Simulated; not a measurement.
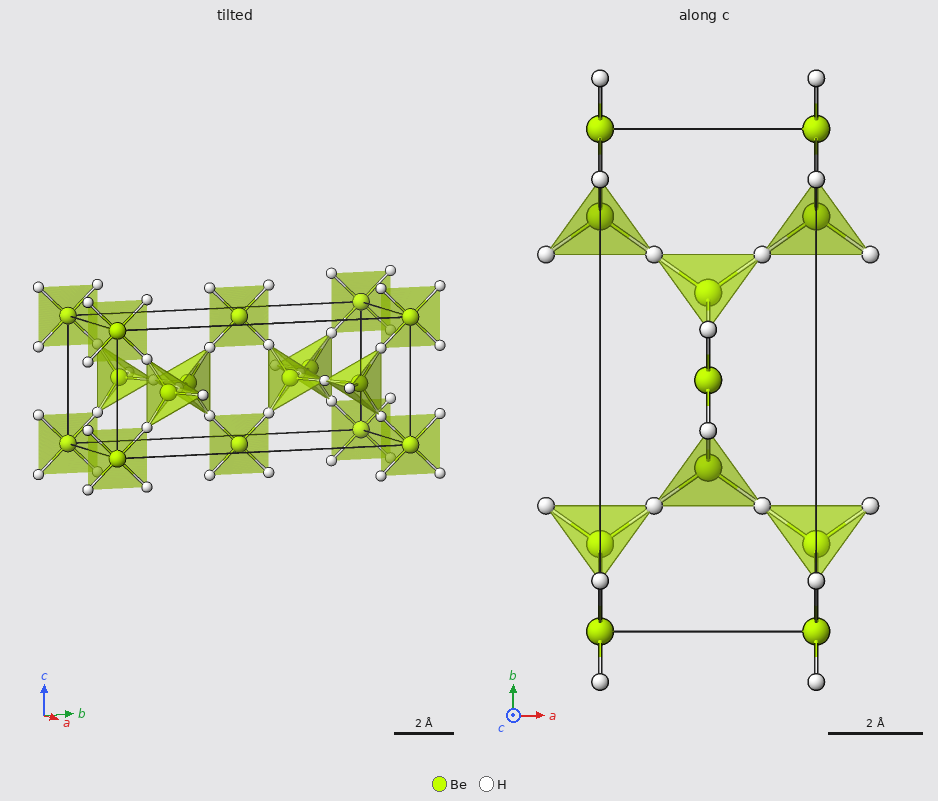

Polyhedral drawing of the structure, looking slightly off an axis and along the c axis. Thin lines show the conventional unit cell, with boundary atoms drawn in all their periodic places. Some neighbours outside the box are added. Cell: a = 4.63 Å, b = 10.77 Å, c = 4.41 Å, α = 90.00°, β = 90.00°, γ = 90.00°.

The cell started as a structure type filled with these elements by a generator (whether the compound takes this form wasn't checked). Earlier steps of the study may have refined or changed the cell and positions. It was run through an electronic-structure code as a DFT input.

What structure is drawn here?

Answer. The formula is BeH2. The symmetry is that of Cmmm (No. 65), on a base-centred orthorhombic lattice. Counting shared atoms by their share gives 6 Be, 12 H, or 18 atoms. Each Be atom has four H at about 1.4 to 1.5 Å around it. H bonds to two Be at about 1.4 to 1.5 Å. The bonds build a three-dimensional framework.

Level of theory: DFT PBE, scalar-relativistic, plane waves, PAW. Settings were plane-wave cutoff 420 eV, k-points about 0.25 Å⁻¹ apart, Gaussian smearing of 0.02 eV, no spin polarisation.

Metal or not?

Answer. A semiconductor at this level, with a gap of 2.47 eV, indirect.

What are the atomic charges by Bader's partition?

Answer. Be +1.61 to +1.67 e; H -0.81 e.

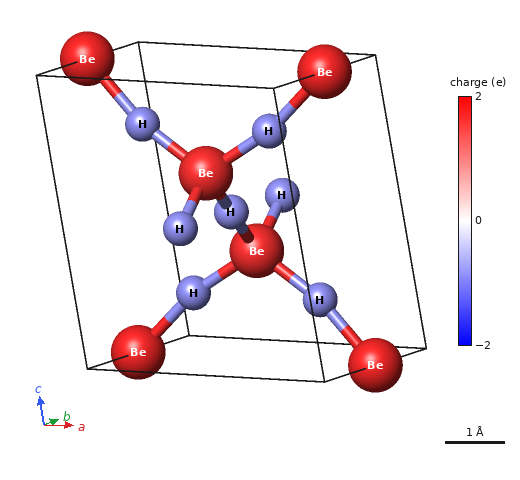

The atoms coloured by those charges. The run's cell of 9 atoms is drawn in a reduced setting, so axes and origin can differ from the first picture.

Is the structure in equilibrium?

Answer. Yes. All forces vanish to within 0.01 eV/Å. The pressure is 0.0 GPa, close to zero.

Time and hardware: the PBE single point behind this (9 atoms in its input) needed 1.7 min on one thread of Arm Neoverse V1, with a peak memory of 0.5 GiB. Command: `dft run input.yaml --threads 1 --pin off --max-ram 2560MiB --backend cpu --events-out ev --progress --plain --runs-dir out`. The host was shared, and the program was a development build.
